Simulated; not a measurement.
## Density-of-states calculation, with input and output: BP

System: BP (disordered cell, 10 atoms in the cell).
Method: DFT PBE, scalar-relativistic, plane waves, PAW, no spin polarisation.

It belongs to a series of runs on one base structure; here: atoms packed at random at 1.00 times the crystal's volume, relaxed.

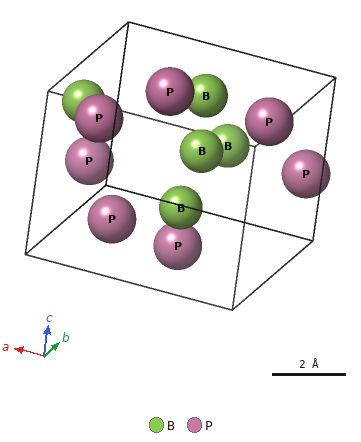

**Figure 1.** The structure as given in the input (spheres-only view of the cell of the calculation, seen at an oblique angle).

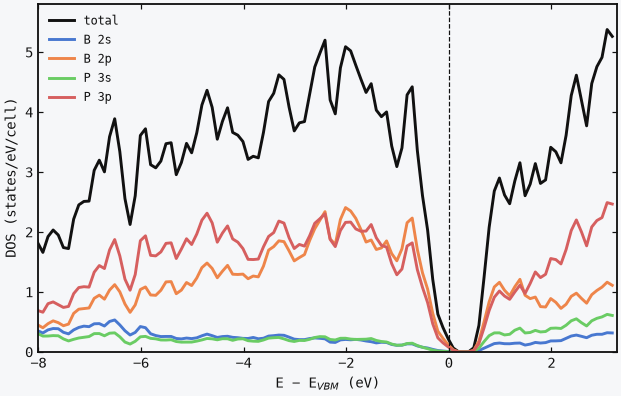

**Figure 2.** Density of states (projected on Löwdin-orthogonalised atomic shells), with energies from the valence-band top. There is a gap of 0.58 eV on the k-point mesh.

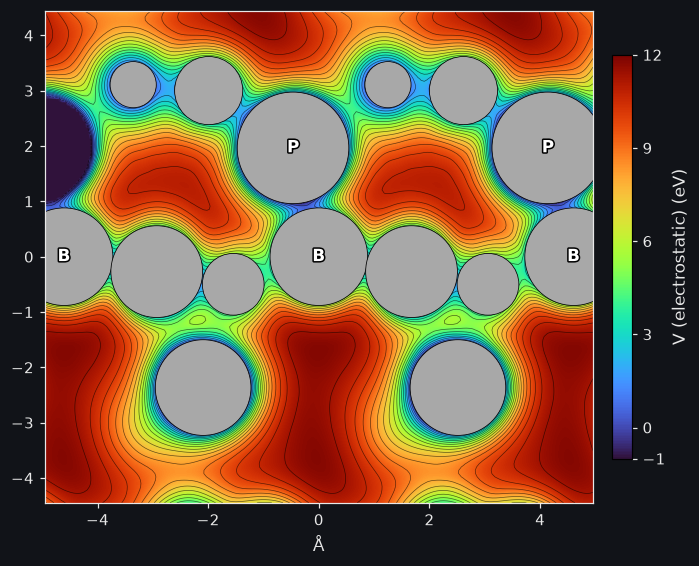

**Figure 3.** Electrostatic potential energy of an electron on the (110) plane of the calculation cell. Grey discs, where drawn, cover atomic cores. The section cuts through B and P sites. Outside the cores the potential energy rises away from the atoms and is highest about 1.7 Å from the nearest atoms; outside the discs it spans about 12 eV, and its zero is arbitrary. The plotted fields are those of the smooth pseudo-waves, so they aren't physical inside the PAW spheres.

The input that produced these results follows, with the program's output.

## Input
```yaml
crystal:
  lattice:
    - [6.121342, -0.308233, 0.230639]
    - [-0.291979, 4.885917, 0.74108]
    - [0.201093, 0.743835, 4.540554]
  atoms:
    - { symbol: B, position: [0.4241299518, 0.537339209, 0.6015818967] }
    - { symbol: B, position: [0.9265721904, 0.3020080227, 0.8338814835] }
    - { symbol: B, position: [0.490326034, 0.5571655366, 0.2248378541] }
    - { symbol: B, position: [0.210861375, 0.2518022212, 0.8272556888] }
    - { symbol: B, position: [0.5053192545, 0.7380794421, 0.8281615002] }
    - { symbol: P, position: [0.7177305534, 0.2975522882, 0.1865414682] }
    - { symbol: P, position: [0.3606958574, 0.1970454063, 0.188243163] }
    - { symbol: P, position: [0.2594910891, 0.93693045, 0.668807257] }
    - { symbol: P, position: [0.7676432476, 0.0165698102, 0.6462940842] }
    - { symbol: P, position: [0.9773086281, 0.7020946817, 0.5438143874] }
basis:
  ecutwfc: 420
kpoints:
  mp_grid: { grid: [6, 7, 8] }
hamiltonian:
  xc: pbe
scf:
  occupations: { method: gaussian, width: 0.02 }
  n_extra_bands: 8
output:
  forces: true
  stress: true
  eigenvalues: true
  populations: true
  dos:
    method: { smearing: { sigma: 0.1, scheme: gaussian } }
    projected: true
    de: 0.02
  write_density: true
  write_potential: true
  elf: true
  volumetric_format: npy
```

Run as:
```bash
dft run input.yaml --threads 2 --pin off --max-ram 4096MiB --backend cpu --events-out ev --progress --plain --runs-dir out
```

## The program's output
```
scf.n_extra_bands = 8 over 20 filled bands (N_el = 40.0): the run solves 28 bands
Engine: dft, x86_64-unknown-linux-gnu
Pseudopotentials: kind: paw
Pseudopotential: B, paw, valence charge 3, recommended cutoff 420 eV (normal), B.paw
Pseudopotential: P, paw, valence charge 5, recommended cutoff 420 eV (normal), P.paw
Functional definition: PBE
  parameter kappa = 0.804
  parameter beta = 0.06672455060314922
  exchange = pbe_x(kappa = kappa, mu = beta*pi^2/3)
  correlation = pbe_c(beta = beta)
Crystal: 10 atoms, lattice volume = 131.695 Å³
Basis set: ecut = 420 eV, 2581 PW (Γ), exchange–correlation on 90×72×64 points (8 copies of the dense FFT grid, shifted against one another)
Bands: 28, of which v1, the nominal top of the filled ones, is band 20 counted from 1 (19 counted from 0)
Symmetry: 1 space group operations
Space group: P1 (ITA 1), of the structure as read, at distance tolerance 5.1e-5 Å
k-points: 170 of 336 (time reversal used)
Non-local potential: B, projectors of the file, l = 0: 2, l = 1: 2, l = 2: 1
Non-local potential: P, projectors of the file, l = 0: 2, l = 1: 2, l = 2: 2
PAW form: soft (Blöchl's): semilocal exchange-correlation on the pseudo side does not see the compensation charge
PAW one-centre angular grid: B, 110 points (default); XC on 64 Gauss nodes
PAW one-centre angular grid: P, 110 points (default); XC on 64 Gauss nodes
Initial density: superposition of atomic densities (neutral atoms: chi_scale 0, normalization atom), corrected by the library's trained network
Initial wavefunctions: pseudopotential atomic-orbital guess
Functional: x = pbe(κ = 0.804, μ = 0.2195149727645171), c = pbe(β = 0.06672455060314922)
SCF iter   1: F=—  HF=-4555.964250 eV  |F-HF|=—  |Δ(HF+E_count)|=         —  Δρ=6.06e-3  dr2=6.27e-2  ethr=1.77e-3  ⟨swp⟩=9.0  Hψ=29995  notcnv=0  defer=16
preconditioner: auto → Resta (q_TF=auto, 2.237 Å⁻¹)  ε∞=5.9  [insulator: Δε(μ)=0.620 eV  Ē_g=9.207 eV  σ=0.020 eV  W_gap=1.00  n_scr=22 (ndim 8)  ℏωp=20.5 eV  f_vac=0.000  D(μ)=0.00/eV (n_scr^D=0)  ε∞_Penn≈5.9]
SCF iter   2: F=—  HF=-4555.954985 eV  |F-HF|=—  |Δ(HF+E_count)|=   9.27e-3  Δρ=3.15e-3  dr2=1.38e-2  ethr=1.57e-4  ⟨swp⟩=2.4  Hψ=8499  notcnv=0  defer=374
SCF iter   3: F=—  HF=-4555.953396 eV  |F-HF|=—  |Δ(HF+E_count)|=   1.59e-3  Δρ=7.20e-4  dr2=9.55e-4  ethr=3.45e-5  ⟨swp⟩=2.9  Hψ=8430  notcnv=0  defer=375
SCF iter   4: F=—  HF=-4555.953426 eV  |F-HF|=—  |Δ(HF+E_count)|=   2.97e-5  Δρ=2.12e-4  dr2=8.61e-5  ethr=2.39e-6  ⟨swp⟩=2.9  Hψ=7427  notcnv=0  defer=375
SCF iter   5: F=—  HF=-4555.953465 eV  |F-HF|=—  |Δ(HF+E_count)|=   3.92e-5  Δρ=6.40e-5  dr2=9.98e-6  ethr=2.15e-7  ⟨swp⟩=2.8  Hψ=7802  notcnv=0  defer=375
SCF iter   6: F=—  HF=-4555.953471 eV  |F-HF|=—  |Δ(HF+E_count)|=   5.55e-6  Δρ=1.83e-5  dr2=7.36e-7  ethr=2.49e-8  ⟨swp⟩=2.3  Hψ=6997  notcnv=0  defer=375
SCF iter   7: F=-4555.953471 eV  HF=-4555.953471 eV  |F-HF|=2.60e-8  |Δ(HF+E_count)|=   5.99e-7  Δρ=4.75e-6  dr2=5.17e-8  ethr=2.50e-10  ⟨swp⟩=17.4  Hψ=41122  notcnv=0
SCF 1 converged in 7 iterations: F = -4555.953471 eV  dr2 = 5.17e-8
  greatest PAW one-centre occupation: 0.805 electrons in one spin orbital (limit 2), on the P atom at site 9 (counted from 0), in its partial waves of l = 0
SCF converged after 7 iterations
Free energy (F): -4555.953471 eV
Harris-Foulkes:  -4555.953471 eV  (|F-HF|=2.60e-8)
Internal energy: -4555.953471 eV  (E = F + TS)
E sigma→0 (E₀):  -4555.953471 eV
Fermi energy:    7.999873 eV
--- Per-component energies (eV) ---
  E_band       = 57.832199
  E_kinetic    = 594.520684
  E_local      = -519.161598  (includes V_loc(G=0)·N_el)
  E_nonlocal   = 227.591075
  E_hartree    = 150.222716
  E_xc         = -468.310707
  E_vxc        = -494.790305  (∫ρ·V_xc dr)
  E_paw        = -3239.408249  (= ΣΔE_a)
  E_vpaw       = -50.771581  (= ΣTr[D̂ρ^β])
  E_aug_tail   = 0.000002  (compensation charges beyond the density's cutoff)
  E_ewald      = -1301.407395
  E_smearing   = -0.000000  (= −TS)
  E_closure    = 0.000000  (closes the sum)
  Σ components = -4555.953471   (vs F -4555.953471, Δ=0.00e0)
--- Forces (eV/Å), atoms counted from 1 ---
  atom   1  B     -0.03569054    -0.02738103    -0.03081733
  atom   2  B     -0.03998280     0.03825879     0.01229523
  atom   3  B     -0.00144161    -0.02958980    -0.01373383
  atom   4  B      0.02491372     0.02615879     0.01985654
  atom   5  B      0.03676216     0.00094757     0.03900474
  atom   6  P      0.01096141    -0.01212682    -0.02214463
  atom   7  P      0.00846066     0.02664005    -0.01815934
  atom   8  P      0.02855910    -0.02600392     0.00041562
  atom   9  P     -0.04156422    -0.04801461     0.01215003
  atom  10  P      0.00907086     0.05098948     0.00114646
  max |Σ_I F_I| component: 1.22e-4 eV/Å
--- Stress (GPa, compression-positive) ---
       -0.165010      -0.160141      -0.113944
       -0.160141       0.274363      -0.282463
       -0.113943      -0.282463       0.086491
  P = ⅓ Tr σ = 0.0653 GPa (0.653 kbar)
--- Band table (eV; the first three rows and the last of 170) ---
  k-point 0: bands = ["-7.8496", "-5.0342", "-4.8675", "-2.3765", "-1.2712", "-0.8918", "-0.6786", "0.9806", "1.3296", "1.8058", "2.5038", "2.9041", "3.4553", "3.9817", "4.3053", "4.7603", "4.9574", "5.5456", "6.5155", "6.9950", "8.5087", "9.4007", "9.7360", "10.4402", "10.9489", "11.3738", "11.6232", "12.5538"]
  k-point 1: bands = ["-7.7689", "-5.0125", "-4.9292", "-2.5296", "-1.2916", "-1.0243", "-0.7089", "1.0338", "1.1982", "1.7693", "2.5735", "2.9872", "3.5016", "4.2352", "4.3935", "4.9335", "5.0207", "5.5087", "6.4344", "6.9267", "8.5027", "9.4158", "9.8595", "10.6449", "10.9779", "11.3584", "11.6957", "12.5045"]
  k-point 2: bands = ["-7.5357", "-5.3360", "-4.7314", "-2.7799", "-1.7105", "-1.2212", "-0.5498", "1.0025", "1.1193", "1.7364", "2.5240", "3.0970", "3.7765", "4.2977", "4.7037", "5.2147", "5.4357", "5.6616", "6.2018", "6.9420", "8.6059", "9.4585", "10.1396", "10.7383", "11.2153", "11.6545", "11.8101", "12.2949"]
  k-point 169: bands = ["-6.8833", "-5.9224", "-4.8783", "-4.2821", "-1.4471", "-0.7744", "0.4894", "1.2157", "1.7034", "2.0949", "2.6362", "3.4017", "3.5039", "4.1368", "4.4730", "4.8941", "5.6589", "5.8031", "6.5498", "6.9317", "8.4084", "9.0561", "10.0272", "10.3090", "10.7388", "11.1483", "11.4404", "11.7923"]
--- Löwdin populations: 10 sites ---
  site symbol       q [e]
     0      B      3.1056
     1      B      3.5175
     2      B      3.4334
     3      B      3.4999
     4      B      3.5054
     5      P      4.4673
     6      P      4.3932
     7      P      4.3487
     8      P      4.4549
     9      P      4.7938
  spilling = 0.012009 (of n_electrons = 40.000000)
```

## File populations.tsv
```
# site	symbol	l	j	q
# orbitals = lowdin
# n_electrons = 40.000000
# spilling = 0.012009
0	B	0_2S	-	0.847983
0	B	1_2P	-	2.257641
1	B	0_2S	-	0.882559
1	B	1_2P	-	2.634906
2	B	0_2S	-	0.844193
2	B	1_2P	-	2.589216
3	B	0_2S	-	0.843120
3	B	1_2P	-	2.656732
4	B	0_2S	-	0.818072
4	B	1_2P	-	2.687333
5	P	0_3S	-	1.313735
5	P	1_3P	-	3.153567
6	P	0_3S	-	1.272568
6	P	1_3P	-	3.120604
7	P	0_3S	-	1.247708
7	P	1_3P	-	3.101029
8	P	0_3S	-	1.302265
8	P	1_3P	-	3.152602
9	P	0_3S	-	1.521234
9	P	1_3P	-	3.272577
```

## Key numbers

| quantity | value |
| --- | --- |
| outcome | converged |
| electrons treated | 40 |
| free energy | −4555.9535 eV |
| Fermi energy | 8.000 eV |
| gap on the k-point mesh | 0.58 eV |
| pressure | 0.07 GPa |
| largest force (length of the vector) | 0.065 eV/Å |
| hardware | 2 threads of Intel Xeon (Sapphire Rapids), 192 GiB of memory available, shared host |
| wall time | 35 s (CPU time 68 s) |
| peak memory | 0.76 GiB |
